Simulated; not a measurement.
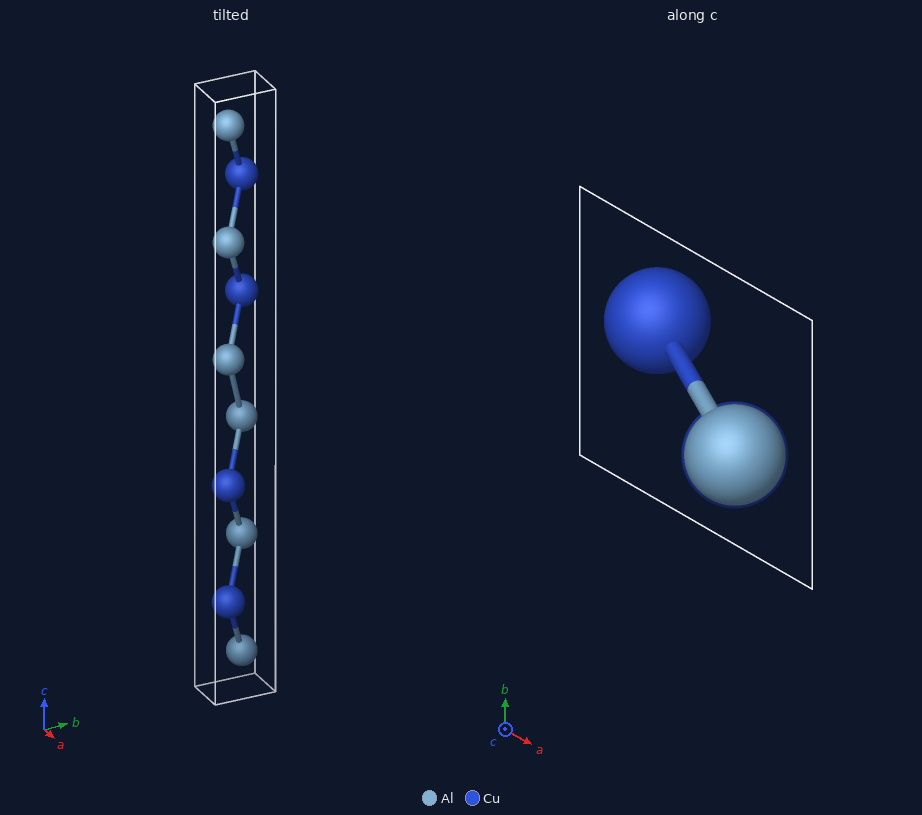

View slightly off an axis and along the c axis, drawn as a ball-and-stick model. One conventional unit cell is outlined, and atoms on its boundary appear in each equivalent place. Cell: a = 2.83 Å, b = 2.83 Å, c = 20.80 Å, α = 90.00°, β = 90.00°, γ = 120.00°.

Origin of the cell: a structure type filled with these elements by a generator (whether the compound takes this form wasn't checked). Earlier steps of the study may have refined or changed the cell and positions. It went into a calculation with the program.

> Notes on the structure:

The formula is Al3Cu2. The lattice is primitive hexagonal and the space group P6_3/mmc (No. 194). Atoms per cell: 10 (6 Al, 4 Cu). The Cu atoms are each bonded to six Al and six Cu in a distorted anticuboctahedral arrangement (about 2.6 Å to Al, 2.8 Å to Cu). Al takes two kinds of site: 4f with nine Al and three Cu in a distorted anticuboctahedral arrangement (about 2.8 Å to Al, 2.6 Å to Cu); 2c with six Al and six Cu in a distorted anticuboctahedral arrangement (about 2.8 Å to Al, 2.6 Å to Cu). The bonds build a three-dimensional framework.

Method used: DFT PBE, scalar-relativistic, plane waves, PAW. It ran with a cutoff energy of 420 eV, k-points on an 18×18×2 grid, Gaussian smearing of 0.1 eV, no spin polarisation.

> What is the electronic character?

A metal: bands cross the Fermi level.

> Predict the Bader charges.

Al +0.39 to +0.85 e; Cu -0.81 e.

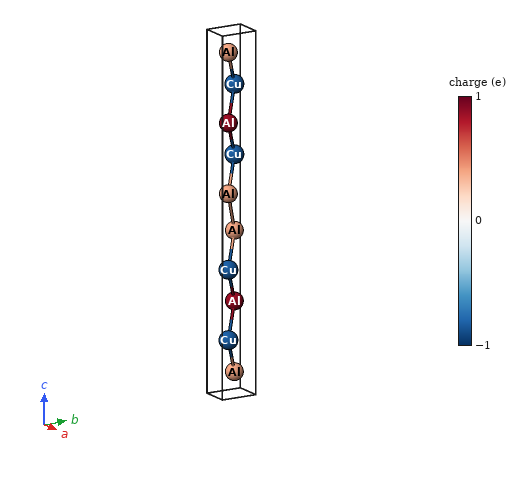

The atoms coloured by those charges. The run's cell of 10 atoms is drawn.

> Is this an equilibrium geometry for the method given?

Yes. All forces vanish to within 0.01 eV/Å. The pressure is 0.0 GPa, close to zero.

Time and hardware: the PBE single point behind this (10 atoms in its input) took 4.5 min (wall time) on one thread of Intel Xeon Platinum 8259CL (Skylake/Cascade Lake), with a peak memory of 1.1 GiB. Launch command: `dft run input.yaml --threads 1 --pin off --max-ram 2560MiB --backend cpu --events-out ev --progress --plain --runs-dir out`. The host was shared, so the time is rough. The program was a development build.
